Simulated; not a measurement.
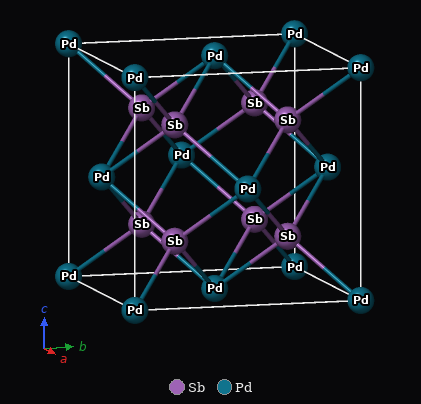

A ball-and-stick rendering, viewed slightly off an axis. The conventional unit cell is drawn as a box. Cell: a = 6.64 Å, b = 6.64 Å, c = 6.64 Å, α = 90.00°, β = 90.00°, γ = 90.00°.

The cell started as a random cell made by a generator, so it need not be a real form of the compound. Earlier steps of the study may have refined or changed the cell and positions. An electronic-structure calculation with the program was run on it.

> Summary of the structure:

Its composition is Sb2Pd. It is face-centred cubic, space group Fm-3m (No. 225). Prototype: antifluorite. It has 12 atoms to the cell (8 Sb, 4 Pd). The neighbours of Sb are four Pd in a tetrahedral arrangement at about 2.9 Å. The coordination shell of Pd holds eight Sb in a cubic arrangement at about 2.9 Å. The bonds build a three-dimensional framework.

Method used: DFT PBE, scalar-relativistic, plane waves, PAW. It ran with wavefunction cutoff 420 eV, k-points about 0.14 Å⁻¹ apart, Gaussian smearing of 0.1 eV, no spin polarisation.

> Metal or not?

No gap: in this calculation bands cross the Fermi level.

> What does a Bader analysis give?

Sb +0.25 e; Pd -0.50 e.

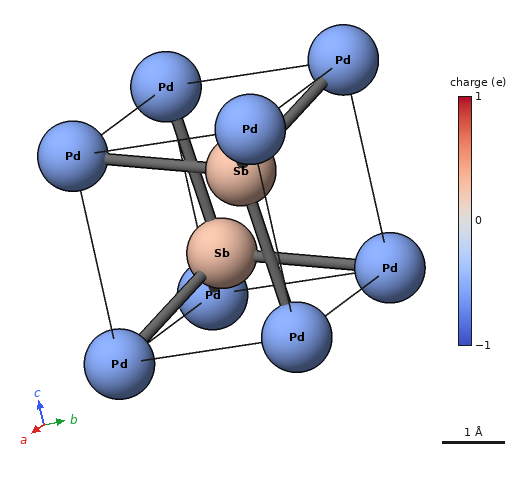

The atoms coloured by those charges. The run's cell of 3 atoms is drawn, so axes and origin can differ from the first picture.

> Does the calculation find this structure at rest?

Yes. All forces vanish to within 0.01 eV/Å. The pressure is 0.0 GPa, close to zero.

Timing: the PBE single point behind this (3 atoms in its input) took 32 s (wall time) on one thread of Arm Neoverse V2, with a peak memory of 0.44 GiB. Command: `dft run input.yaml --threads 1 --pin off --max-ram 2048MiB --backend cpu --events-out ev --progress --plain --runs-dir out`. The host was shared, and the program was a development build.
